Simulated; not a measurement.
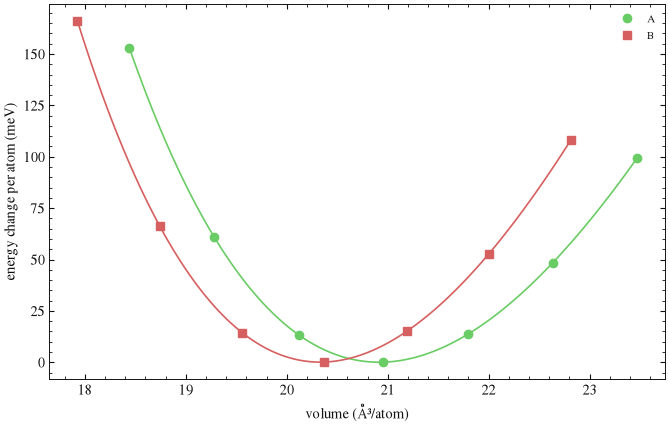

The figure compares two calculations of the energy against volume, each curve from its own zero. The first is for Rh, space group Fd-3m (No. 227).

The cell holds 2 atoms.

Computed with an electronic-structure code: plane-wave DFT, scalar-relativistic PAW made under PBE with cores redone for the functional, no dispersion; the given relaxed cell is scaled uniformly, energy at zero smearing counts from the unscaled cell, pressure at the given Fermi-Dirac smearing is positive in compression. Level: PBE, spin-polarised.

wave cutoff 420 eV; smearing width 0.05 eV; k mesh 16×16×16.

In the second, the level changes from PBE to r2SCAN, each curve being scaled from that level's own relaxed cell. The second calculation uses wave cutoff 500 eV.

> Which of A and B is the second calculation, and what did the change do?

B. The equilibrium volume falls from 20.92 to 20.33 Å³/atom (−2.8 %) and the bulk modulus rises from 129 to 145 GPa (+12 %).

V0 and the bulk modulus come from third-order Birch–Murnaghan fits.

Time and hardware: 14 timed runs behind this (inputs of 2 atoms) needed 1.5 to 24 s of wall time each (median 8.3 s), on 2 threads of AMD EPYC 9R45 (Zen 5) or Intel Xeon Platinum 8488C (Sapphire Rapids). The hosts were shared with other jobs. The program was a development build.
